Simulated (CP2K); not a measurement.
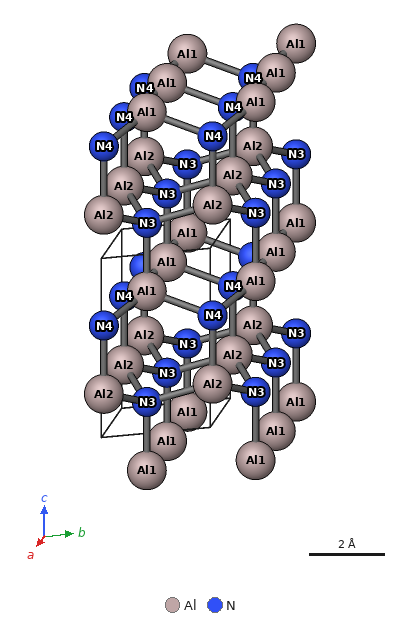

Figure 1. The input geometry (ball-and-stick view of the cell of the calculation, repeated 3 × 2 × 2, seen slightly off an axis; atoms are numbered from 1 in the order of the input). Near neighbours in the crystal (not all of them lie inside the picture): Al has 4 N at 1.89 to 1.90 Å; N has 4 Al at 1.89 to 1.90 Å.

**AlN: single-point calculation**

AlN (4 atoms in the cell), computed with with the settings of its input (CP2K 2026.2).

The structure was built on a prototype by a generator. The geometry comes from this level: r2SCAN. It belongs to a series of runs on one base structure; here: ELECTRONIC_TEMPERATURE = 50.

What the program printed:
```
CP2K| version string:                                       CP2K version 2026.2
 CP2K|            -lib tblite libvori libbqb
 CP2K| Input file name                                                   run.inp

 GLOBAL| Force Environment number                                              1
 GLOBAL| Cholesky decomposition library                                ScaLAPACK
 GLOBAL| Direct generalized diagonalization requested                          F
 GLOBAL| Matrix multiplication library                                 ScaLAPACK

 GENERATE|  Preliminary Number of Bonds generated:                             0
 GENERATE|  Achieved consistency in connectivity generation.

 *******************************************************************************
 *******************************************************************************
 **                                                                           **
 **     #####                         ##              ##                      **
 **    ##   ##            ##          ##              ##                      **
 **   ##     ##                       ##            ######                    **
 **   ##     ##  ##   ##  ##   #####  ##  ##   ####   ##    #####    #####    **
 **   ##     ##  ##   ##  ##  ##      ## ##   ##      ##   ##   ##  ##   ##   **
 **   ##  ## ##  ##   ##  ##  ##      ####     ###    ##   ######   ######    **
 **    ##  ###   ##   ##  ##  ##      ## ##      ##   ##   ##       ##        **
 **     #######   #####   ##   #####  ##  ##  ####    ##    #####   ##        **
 **           ##                                                    ##        **
 **                                                                           **
 **                                                ... make the atoms dance   **
 **                                                                           **
 **                      J. Chem. Phys. 152, 194103 (2020)                    **
 **                                                                           **
 *******************************************************************************

 *** available. The full set of unoccupied MOs will be used. Use           ***
 *** 'ADDED_MOS -1' to always use all available MOs and to get rid of this ***
 *** warning.                                                              ***

 TOTAL NUMBERS AND MAXIMUM NUMBERS

  Total number of            - Atomic kinds:                                   2
                             - Atoms:                                          4
                             - Shell sets:                                     4
                             - Shells:                                         8
                             - Primitive Cartesian functions:                 18
                             - Cartesian basis functions:                     16
                             - Spherical basis functions:                     16

  Maximum angular momentum of- Orbital basis functions:                        1
                             - Local part of the GTH pseudopotential:          2
                             - Non-local part of the GTH pseudopotential:      2

 SCF PARAMETERS         Density guess:                                    ATOMIC
                        --------------------------------------------------------
                        max_scf:                                              80
                        max_scf_history:                                       0
                        max_diis:                                              4
                        --------------------------------------------------------
                        eps_scf:                                        1.00E-06
                        eps_scf_history:                                0.00E+00
                        eps_diis:                                       1.00E-01
                        eps_eigval:                                     1.00E-05
                        --------------------------------------------------------
                        level_shift [a.u.]:                             0.000000
                        added MOs                                         8    0
                        --------------------------------------------------------
                        Mixing method:                            BROYDEN_MIXING
                                                charge density mixing in g-space
                        --------------------------------------------------------
                        Smear method:                                FERMI_DIRAC
                        Electronic temperature [K]:                         50.0
                        Electronic temperature [a.u.]:                  1.58E-04
                        Accuracy threshold:                             1.00E-10
                        --------------------------------------------------------
                        No outer SCF

 Extrapolation method: initial_guess

 Number of electrons:                                                         16
 Number of occupied orbitals:                                                  8
 Number of molecular orbitals:                                                16

 Number of orbital functions:                                                 16
 Number of independent orbital functions:                                     16

 SCF WAVEFUNCTION OPTIMIZATION

  ------------------------------------------------------------------------------
     1 NoMix/Diag. 0.30E+00    0.5     1.61415626       -24.0992440333 -2.41E+01
     2 Broy./Diag. 0.30E+00    0.7     0.16619273       -22.2430398637  1.86E+00
     3 Broy./Diag. 0.30E+00    0.7     0.09234137       -23.6824963186 -1.44E+00
     4 Broy./Diag. 0.30E+00    0.7     0.00601365       -24.0933390509 -4.11E-01
     5 Broy./Diag. 0.30E+00    0.7     0.00353759       -24.0380108845  5.53E-02
     6 Broy./Diag. 0.30E+00    0.7     0.00009078       -24.0613647444 -2.34E-02
     7 Broy./Diag. 0.30E+00    0.7     0.00002871       -24.0620269136 -6.62E-04
     8 Broy./Diag. 0.30E+00    0.7     0.00000333       -24.0619849837  4.19E-05
     9 Broy./Diag. 0.30E+00    0.7     0.00000598       -24.0620637536 -7.88E-05
    10 Broy./Diag. 0.30E+00    0.7     0.00000044       -24.0620696506 -5.90E-06

  *** SCF run converged in    10 steps ***

  Electronic density on regular grids:        -15.9999999965        0.0000000035
  Core density on regular grids:               15.9999999980       -0.0000000020
  Total charge density on r-space grids:        0.0000000016
  Total charge density g-space grids:           0.0000000016

  Overlap energy of the core charge distribution:               0.00000000062839
  Self energy of the core charge distribution:                -60.98502935044593
  Core Hamiltonian energy:                                     18.43811439600477
  Hartree energy:                                              25.49159189282372
  Exchange-correlation energy:                                 -7.00674658959564
  Electronic entropic energy:                                  -0.00000000000000
  Fermi energy:                                                 0.42193967052582

  Total energy:                                               -24.06206965058468
  Total energy (extrapolated to T->0):                        -24.06206965058468

 KPOINTS| Band Structure Calculation
 KPOINTS| Number of k-point sets                                               6
 KPOINTS| Number of added MOs/bands                                            6
 KPOINTS| Number of k-points in set    1                                       1
 KPOINTS| In units of b-vector [2pi/Bohr]
 KPOINTS| Special point     1 not specifi     0.000000     0.000000     0.000000
 KPOINTS| Time for k-point line                                            0.003
 KPOINTS| Number of k-points in set    2                                       1
 KPOINTS| In units of b-vector [2pi/Bohr]
 KPOINTS| Special point     1 not specifi     0.500000     0.000000     0.000000
 KPOINTS| Time for k-point line                                            0.003
 KPOINTS| Number of k-points in set    3                                       1
 KPOINTS| In units of b-vector [2pi/Bohr]
 KPOINTS| Special point     1 not specifi     0.333333     0.333333     0.000000
 KPOINTS| Time for k-point line                                            0.003
 KPOINTS| Number of k-points in set    4                                       1
 KPOINTS| In units of b-vector [2pi/Bohr]
 KPOINTS| Special point     1 not specifi     0.000000     0.000000     0.500000
 KPOINTS| Time for k-point line                                            0.003
 KPOINTS| Number of k-points in set    5                                       1
 KPOINTS| In units of b-vector [2pi/Bohr]
 KPOINTS| Special point     1 not specifi     0.500000     0.000000     0.500000
 KPOINTS| Time for k-point line                                            0.003
 KPOINTS| Number of k-points in set    6                                       1
 KPOINTS| In units of b-vector [2pi/Bohr]
 KPOINTS| Special point     1 not specifi     0.333333     0.333333     0.500000
 KPOINTS| Time for k-point line                                            0.003

 ENERGY| Total FORCE_EVAL ( QS ) energy [hartree]            -24.062071222037186

 FORCES| Atomic forces [hartree/bohr]
 FORCES|   Atom     x               y               z               |f|
 FORCES|      1  1.90656548E-10  1.06050269E-08  5.20638887E-03   5.20638887E-03
 FORCES|      2 -1.90723014E-10 -1.10608877E-08  5.20638708E-03   5.20638708E-03
 FORCES|      3  7.16325530E-09  5.65219213E-09 -5.55227709E-03   5.55227709E-03
 FORCES|      4 -7.16328784E-09 -5.19234688E-09 -5.55224546E-03   5.55224546E-03
 FORCES| Sum    -9.89996748E-14  3.98445385E-12 -6.91746599E-04
 FORCES| Total atomic force                                       6.91746599E-04

 STRESS| Analytical stress tensor [bar]
 STRESS|                        x                   y                   z
 STRESS|      x        1.48312634495E+05  -8.91594402648E-01  -1.25934023173E-07
 STRESS|      y       -8.91594402648E-01   1.48311404323E+05  -1.85299294849E-02
 STRESS|      z       -1.25934023173E-07  -1.85299294849E-02   2.17889094442E+05
 STRESS| 1/3 Trace                                             1.71504377754E+05
 STRESS| Determinant                                           4.79278768270E+15

 STRESS| Eigenvectors and eigenvalues of the analytical stress tensor [bar]
 STRESS|                        1                   2                   3
 STRESS| Eigenvalues   1.48310936233E+05   1.48313102586E+05   2.17889094442E+05
 STRESS|      x           0.464836644986      0.885396461185      0.000000000002
 STRESS|      y           0.885396461185     -0.464836644986     -0.000000266320
 STRESS|      z           0.000000235798     -0.000000123797      1.000000000000
```

File bands.bs:
```
# Set 1: 1 special points, 1 k-points, 16 bands
#  Special point 1          0.00000000     0.00000000     0.00000000  not specified
#  Point 1      Spin 1:     0.00000000     0.00000000     0.00000000       1.00000000
#   Band    Energy [eV]     Occupation
       1    -8.66657454     2.00000000
       2    -6.29938693     2.00000000
       3     0.26661246     2.00000000
       4     6.40301026     2.00000000
       5     6.40301350     2.00000000
       6     7.61689787     2.00000000
       7     7.61690028     2.00000000
       8     7.74275151     2.00000000
       9    12.04599922     0.00000000
      10    14.97792035     0.00000000
      11    19.01037922     0.00000000
      12    19.01040270     0.00000000
      13    19.73130082     0.00000000
      14    20.08430981     0.00000000
      15    21.39370683     0.00000000
      16    21.39374181     0.00000000
# Set 2: 1 special points, 1 k-points, 16 bands
#  Special point 1          0.50000000     0.00000000     0.00000000  not specified
#  Point 1      Spin 1:     0.50000000     0.00000000     0.00000000       1.00000000
#   Band    Energy [eV]     Occupation
       1    -6.52029157     2.00000000
       2    -5.70715877     2.00000000
       3     0.95783460     2.00000000
       4     2.43499965     2.00000000
       5     3.25002674     2.00000000
       6     4.51281792     2.00000000
       7     5.15377126     2.00000000
       8     6.56402529     2.00000000
       9    15.47266406     0.00000000
      10    16.50767639     0.00000000
      11    17.72759770     0.00000000
      12    19.57445412     0.00000000
      13    20.81272898     0.00000000
      14    21.35699131     0.00000000
      15    23.52498188     0.00000000
      16    23.53550205     0.00000000
# Set 3: 1 special points, 1 k-points, 16 bands
#  Special point 1          0.33333333     0.33333333     0.00000000  not specified
#  Point 1      Spin 1:     0.33333333     0.33333333     0.00000000       1.00000000
#   Band    Energy [eV]     Occupation
       1    -5.92566602     2.00000000
       2    -5.92566494     2.00000000
       3     1.44026030     2.00000000
       4     2.70873765     2.00000000
       5     2.70874695     2.00000000
       6     4.34121897     2.00000000
       7     4.34122222     2.00000000
       8     4.52006400     2.00000000
       9    16.37251916     0.00000000
      10    18.60267993     0.00000000
      11    18.98771238     0.00000000
      12    18.98773456     0.00000000
      13    20.19733043     0.00000000
      14    20.19734381     0.00000000
      15    23.81285678     0.00000000
      16    23.81294012     0.00000000
# Set 4: 1 special points, 1 k-points, 16 bands
#  Special point 1          0.00000000     0.00000000     0.50000000  not specified
#  Point 1      Spin 1:     0.00000000     0.00000000     0.50000000       1.00000000
#   Band    Energy [eV]     Occupation
       1    -7.72218005     2.00000000
       2    -7.72217998     2.00000000
       3     3.66976235     2.00000000
       4     3.66976241     2.00000000
       5     6.98986579     2.00000000
       6     6.98986586     2.00000000
       7     6.98986969     2.00000000
       8     6.98986976     2.00000000
       9    14.43979739     0.00000000
      10    14.43979747     0.00000000
      11    19.09329591     0.00000000
      12    19.09329591     0.00000000
      13    20.10512482     0.00000000
      14    20.10512485     0.00000000
      15    20.10515289     0.00000000
      16    20.10515292     0.00000000
# Set 5: 1 special points, 1 k-points, 16 bands
#  Special point 1          0.50000000     0.00000000     0.50000000  not specified
#  Point 1      Spin 1:     0.50000000     0.00000000     0.50000000       1.00000000
#   Band    Energy [eV]     Occupation
       1    -6.09232316     2.00000000
       2    -6.09232278     2.00000000
       3     0.78451472     2.00000000
       4     0.78451487     2.00000000
       5     5.39302850     2.00000000
       6     5.39302877     2.00000000
       7     5.81790815     2.00000000
       8     5.81790877     2.00000000
       9    14.66998994     0.00000000
      10    14.66999035     0.00000000
      11    19.79931603     0.00000000
      12    19.79931614     0.00000000
      13    21.08268824     0.00000000
      14    21.08268885     0.00000000
      15    22.52910535     0.00000000
      16    22.52910555     0.00000000
# Set 6: 1 special points, 1 k-points, 16 bands
#  Special point 1          0.33333333     0.33333333     0.50000000  not specified
#  Point 1      Spin 1:     0.33333333     0.33333333     0.50000000       1.00000000
#   Band    Energy [eV]     Occupation
       1    -5.87412274     2.00000000
       2    -5.87412267     2.00000000
       3     1.61426237     2.00000000
       4     1.61426240     2.00000000
       5     2.59804385     2.00000000
       6     2.59804390     2.00000000
       7     6.24980273     2.00000000
       8     6.24980277     2.00000000
       9    17.46487872     0.00000000
      10    17.46487877     0.00000000
      11    17.79097732     0.00000000
      12    17.79097737     0.00000000
      13    20.10886960     0.00000000
      14    20.10886966     0.00000000
      15    24.20326422     0.00000000
      16    24.20326423     0.00000000
```

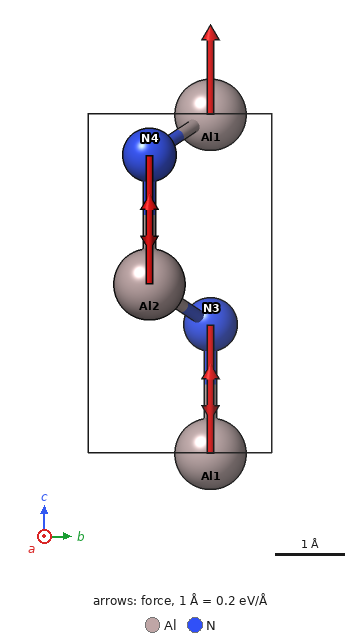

Figure 2. Forces on the atoms as red arrows (ball-and-stick view of the cell of the calculation, along the a axis; atoms are numbered from 1 in the order of the input). The largest act on N3, N4 (0.29 eV/Å); Al1, Al2 (0.27 eV/Å). The geometry is not a stationary point of this energy.

This output came from the following input.

Input:
```
&GLOBAL
 PROJECT run
 RUN_TYPE ENERGY_FORCE
 PRINT_LEVEL LOW
&END GLOBAL
&FORCE_EVAL
 METHOD QS
 STRESS_TENSOR ANALYTICAL
 &DFT
  BASIS_SET_FILE_NAME BASIS_MOLOPT
  POTENTIAL_FILE_NAME GTH_POTENTIALS
  &QS
   EXTRAPOLATION USE_GUESS
  &END QS
  &MGRID
   CUTOFF 500
   REL_CUTOFF 50
  &END MGRID
  &XC
   &XC_FUNCTIONAL PBE
   &END XC_FUNCTIONAL
  &END XC
  &KPOINTS
   SCHEME MONKHORST-PACK 5 5 5
   SYMMETRY F
   FULL_GRID F
  &END KPOINTS
  &SCF
   ADDED_MOS 10
   EPS_SCF 1e-6
   MAX_SCF 80
   &DIAGONALIZATION
   &END DIAGONALIZATION
   &MIXING
    METHOD BROYDEN_MIXING
    ALPHA 0.3
   &END MIXING
   &SMEAR
    METHOD FERMI_DIRAC
    ELECTRONIC_TEMPERATURE [K] 50
   &END SMEAR
   &PRINT
    &ITERATION_INFO
    &END ITERATION_INFO
   &END PRINT
  &END SCF
  &PRINT
   &BAND_STRUCTURE
    FILE_NAME bands.bs
    ADDED_MOS 6
    &KPOINT_SET
     UNITS B_VECTOR
     SPECIAL_POINT 0.00000000 0.00000000 0.00000000
     NPOINTS 0
    &END KPOINT_SET
    &KPOINT_SET
     UNITS B_VECTOR
     SPECIAL_POINT 0.50000000 0.00000000 0.00000000
     NPOINTS 0
    &END KPOINT_SET
    &KPOINT_SET
     UNITS B_VECTOR
     SPECIAL_POINT 0.33333333 0.33333333 0.00000000
     NPOINTS 0
    &END KPOINT_SET
    &KPOINT_SET
     UNITS B_VECTOR
     SPECIAL_POINT 0.00000000 0.00000000 0.50000000
     NPOINTS 0
    &END KPOINT_SET
    &KPOINT_SET
     UNITS B_VECTOR
     SPECIAL_POINT 0.50000000 0.00000000 0.50000000
     NPOINTS 0
    &END KPOINT_SET
    &KPOINT_SET
     UNITS B_VECTOR
     SPECIAL_POINT 0.33333333 0.33333333 0.50000000
     NPOINTS 0
    &END KPOINT_SET
   &END BAND_STRUCTURE
  &END PRINT
 &END DFT
 &SUBSYS
  &CELL
   A 3.10669376 0.00000000 0.00000000
   B -1.55334688 2.69047572 0.00000000
   C 0.00000000 -0.00000000 4.97859155
  &END CELL
  &COORD
   SCALED
   Al 0.33333333 0.66666667 -0.00329547
   Al 0.66666667 0.33333333 0.49670453
   N 0.33333333 0.66666667 0.37829547
   N 0.66666667 0.33333333 0.87829547
  &END COORD
  &KIND Al
   BASIS_SET SZV-MOLOPT-SR-GTH
   POTENTIAL GTH-PBE
  &END KIND
  &KIND N
   BASIS_SET SZV-MOLOPT-SR-GTH
   POTENTIAL GTH-PBE
  &END KIND
 &END SUBSYS
 &PRINT
  &STRESS_TENSOR
  &END STRESS_TENSOR
  &FORCES
  &END FORCES
 &END PRINT
&END FORCE_EVAL
```

Launch command:
```bash
cp2k.psmp -i run.inp
```

Key numbers:

```json
{"quantity": "outcome", "value": "converged"}
{"quantity": "space group (tolerance 0.01 Å)", "value": "P6₃mc (186)"}
{"quantity": "electrons treated", "value": "16"}
{"quantity": "free energy", "value": "−654.7623 eV"}
{"quantity": "band gap", "value": "4.30 eV"}
{"quantity": "pressure", "value": "17.15 GPa"}
{"quantity": "largest force (length of the vector)", "value": "0.286 eV/Å"}
{"quantity": "hardware", "value": "2 threads of Arm Neoverse N1, 98 GiB of memory available, shared host"}
{"quantity": "wall time", "value": "9 s (CPU time 16 s)"}
{"quantity": "peak memory", "value": "0.22 GiB"}
```

Remarks:

Settings noted for this run: ELECTRONIC_TEMPERATURE = 50. The cell is under a pressure of 17.2 GPa at this level, so it is not at its volume of zero pressure.
